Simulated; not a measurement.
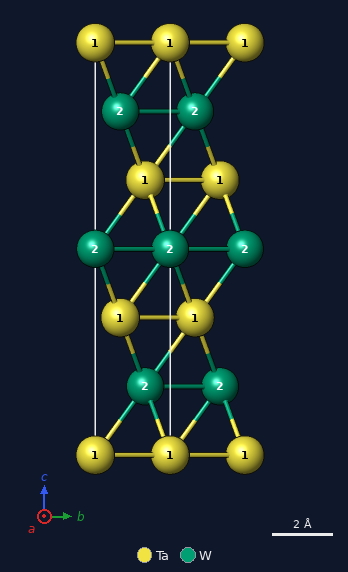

Starting structure of solid TaW (built on the CuPt (L1_1)_166 type) (coarse preliminary run). Style: ball-and-stick. Shown: the conventional cell (3 times the calculation's cell), repeated 1 × 2 × 1 with one cell outlined, along the a axis. Lengths and directions refer to the drawn axes.

Case: CuPt (L1_1) type (R-3m, No. 166).

These are results of an electronic-structure code, DFT PBE, scalar-relativistic, plane waves, PAW, not measurements.

Input
```yaml
crystal:
  lattice:
    - [1.443645805, 0.8334892941, 4.5982792307]
    - [-1.443645805, 0.8334892941, 4.5982792307]
    - [0.0, -1.6669785882, 4.5982792307]
  atoms:
    - { symbol: Ta, position: [0.0, 0.0, 0.0] }
    - { symbol: W, position: [0.5, 0.5, 0.5] }
basis:
  ecutwfc: 420
kpoints:
  mp_grid: { grid: [6, 6, 6] }
hamiltonian:
  xc: pbe
scf:
  occupations: { method: gaussian, width: 0.1 }
  lower_state_search: "off"
output:
  forces: true
  stress: true
  eigenvalues: true
relax:
  adjacent_minimum: "off"
  f_tol: 0.04
  max_steps: 70
  cell: { stress_tol: 0.4 }
```

Command:
```bash
dft run input.yaml --threads 1 --pin off --max-ram 2560MiB --backend cpu --events-out ev --progress --plain --runs-dir out
```

Where does the relaxation end?

Answer. The energy falls by 97.0 meV per atom in 5 accepted moves (6 points after the start). All forces vanish by symmetry, so only the cell relaxes. Pressure: 13.67 GPa at the start and 0.04 GPa at the end. At 1 point the geometry stayed and the basis and grid were re-selected for the new cell (energy shift of 0.6 meV per atom at most each time). No atom moves by more than 0.005 Å relative to the cell. Cell: a = b 2.887 → 3.039 Å (+5.3 %), c 13.795 → 13.152 Å (−4.7 %). Volume +5.6 %. Near-neighbour distances that change, for instance: W2–W2 2.887 → 3.039 Å, Ta1–Ta1 2.887 → 3.039 Å, Ta1–W2 2.840 → 2.808 Å. The space group stays R-3m (No. 166). Cost: 13 s on 1 thread of Intel(R) Xeon(R) Platinum 8259CL CPU @ 2.50GHz (Skylake/Cascade Lake) (shared host), peak memory 0.38 GiB.

Final geometry:

```
CELL_PARAMETERS angstrom
1.51958 0.87733 4.38398
-1.51958 0.87733 4.38398
0.00000 -1.75466 4.38398
ATOMIC_POSITIONS crystal
Ta 0.00000 0.00000 0.00000
W 0.50000 0.50000 0.50000
```

After the run, drawn alike:

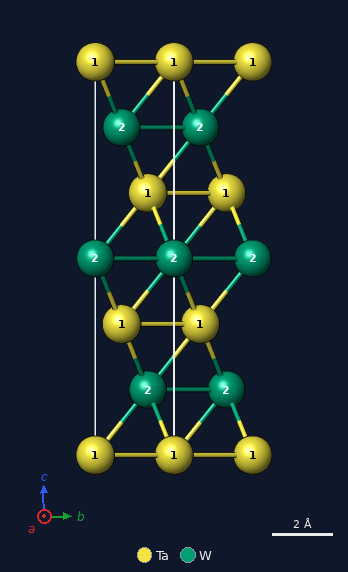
